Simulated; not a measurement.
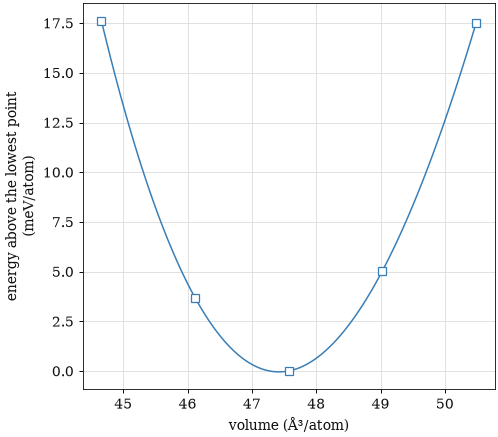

Plotted: energy above the lowest point against volume.

Method: equation of state of a cubic crystal from periodic Kohn-Sham density functional theory without spin, third-order Birch-Murnaghan fit to the free energies; pressure of the converged LAPW basis (development build). Level: r2SCAN, no spin-orbit coupling.

### For which of these solids was it computed?
A. PbO₂, Fm-3m (No. 225)
B. Bi, Fd-3m (No. 227)
C. Au, Fm-3m (No. 225)

B, Bi: energy above the lowest point from 0.0 meV/atom to 17.6 meV/atom, V0 47.42 Å³/atom, B0 31.7 GPa. The others give: PbO₂, energy above the lowest point from 0.0 meV/atom to 47.1 meV/atom, V0 12.54 Å³/atom, B0 163 GPa; Au, energy above the lowest point from 0.0 meV/atom to 31.9 meV/atom, V0 17.54 Å³/atom, B0 153 GPa.

For Bi, limits of the calculation: cubic model structure, not the ambient form; no spin-orbit coupling with 6p elements.

For PbO₂, limits of the calculation: cubic model structure, not the ambient form; no spin-orbit coupling with 6p elements.
